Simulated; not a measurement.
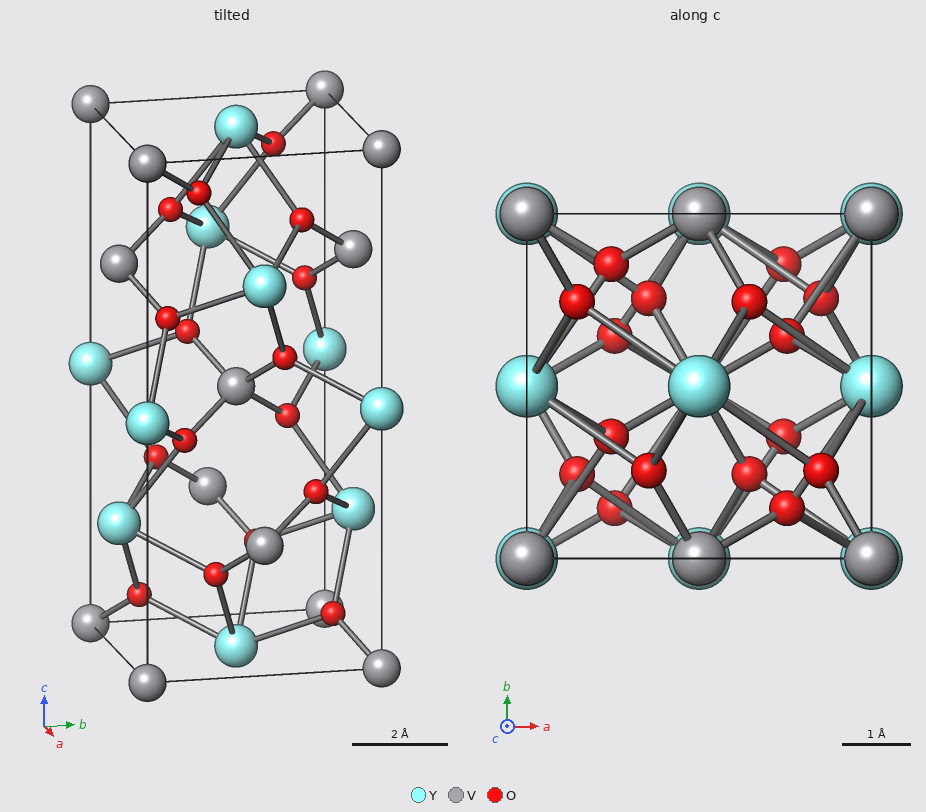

Ball-and-stick representation of a periodic structure, projected slightly off an axis and along the c axis. The frame is the conventional unit cell; atoms at its boundary are shown with their periodic copies. Cell: a = 5.10 Å, b = 5.10 Å, c = 11.35 Å, α = 90.00°, β = 90.00°, γ = 90.00°.

The model is a generated cell, made by putting these elements into a known structure type (the compound may or may not exist in this form); its atoms and cell weren't optimised. It was run through an electronic-structure code as a DFT input.

> Give a description of the structure.

The material is YVO4. It belongs to space group I4_1/a (No. 88) and has a body-centred tetragonal lattice. In the cell are 4 Y, 4 V, 16 O, which makes 4 formula units. Every Y atom has eight O at about 2.4 Å as neighbours. Around each V lie four O in a distorted tetrahedral arrangement at about 1.8 Å. The neighbours of O are two Y and one V (about 2.4 Å to Y, 1.8 Å to V). The bonds build a three-dimensional framework.

Calculation details: DFT, PAW plane waves, PBE+U; E_cut = 420 eV, k-points about 0.23 Å⁻¹ apart, Methfessel-Paxton smearing of 0.075 eV, U_eff = 1.42 eV on V d, no spin polarisation.

> How large a gap does the method give, if there is one?

A semiconductor at this level, with a gap of 2.66 eV on the k-mesh.

> How charged are the atoms, by the Bader scheme?

Y +2.27 e; V +2.23 e; O -1.13 e.

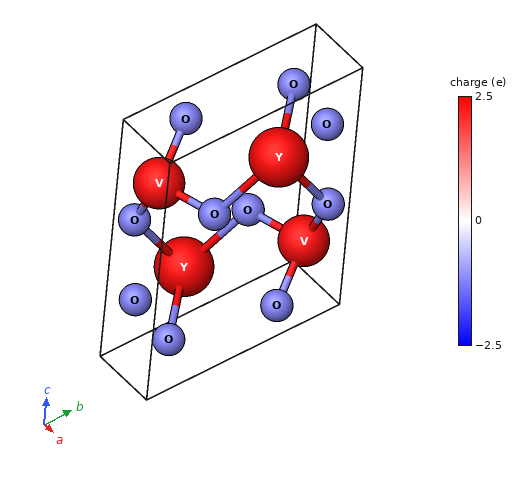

The atoms coloured by those charges. The run's cell of 12 atoms is drawn, so axes and origin can differ from the first picture.

> Does this geometry sit at a stationary point of the energy?

No. The largest force is 0.49 eV/Å, on O. The pressure is -3.9 GPa, so the cell would contract.

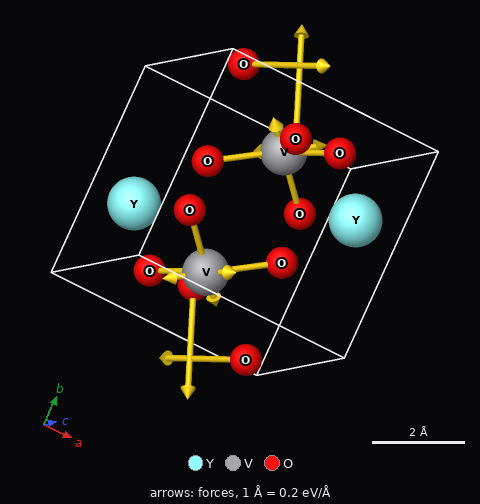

The forces as arrows. The run's cell of 12 atoms is drawn, so axes and origin can differ from the first picture.

Run time: the run behind this (12 atoms in its input) took 2.1 min (wall time) on one thread (processor not recorded). The program was a development build.
